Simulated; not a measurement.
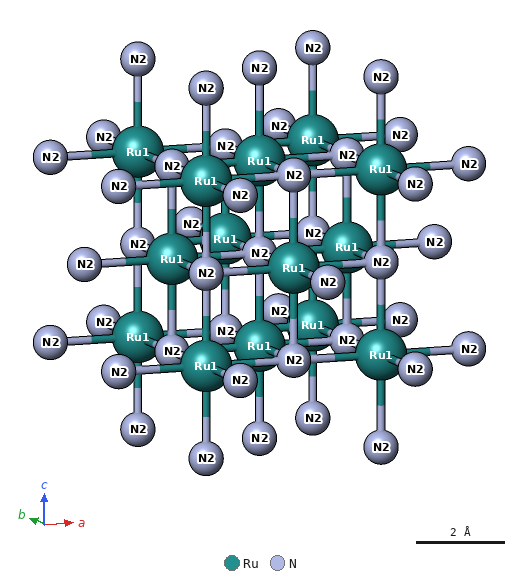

This is a crystal of RuN (a generated structure, set up in Fm-3m). Style: ball-and-stick. Shown: the conventional cell (4 times the calculation's cell), slightly off an axis. Lengths and directions refer to the drawn axes.

Method: DFT, PBE, PAW with the program's default frozen-core files, scalar-relativistic. Settings: plane-wave cutoff 420 eV; k-point mesh 14 × 14 × 14; occupations fermi dirac; smearing width 0.08 eV; no spin polarisation.

Change: The cell is strained by 0.0 % along c and +1.0 % across it (volume +2.0 %), the atoms keeping their fractional coordinates. No relaxation follows.

The input:
```yaml
crystal:
  lattice:
    - [0.0, 2.1741522586, 2.1526259986]
    - [2.1741522586, 0.0, 2.1526259986]
    - [2.1741522586, 2.1741522586, 0.0]
  atoms:
    - { symbol: Ru, position: [0.0, 0.0, 0.0] }
    - { symbol: "N", position: [0.5, 0.5, 0.5] }
kpoints:
  mp_grid: { grid: [14, 14, 14] }
scf:
  occupations: { method: fermi_dirac, width: 0.08 }
hamiltonian:
  xc: pbe
  pseudopotentials: { kind: paw }
output:
  forces: true
  stress: true
  eigenvalues: true
  efg: { contact_densities: true }
```

Question: What does the calculation give for the changed structure?

Answer: It costs 4.0 meV per atom. The pressure goes from 0.0 to −5.7 GPa. The principal stresses (compression positive) are −5.5 GPa along c and −5.8 GPa across it. All forces vanish by symmetry. Near-neighbour distances before and after: N–Ru 2.153 → 2.153 to 2.174 Å. The space group (tolerance 0.01 Å) goes from Fm-3m (No. 225) to I4/mmm (No. 139).

Cost: of two timed runs behind this (inputs of 2 atoms), the shorter needed 4.5 s of wall time and the longer 11 s, on one thread (processor not recorded). The program was a development build.
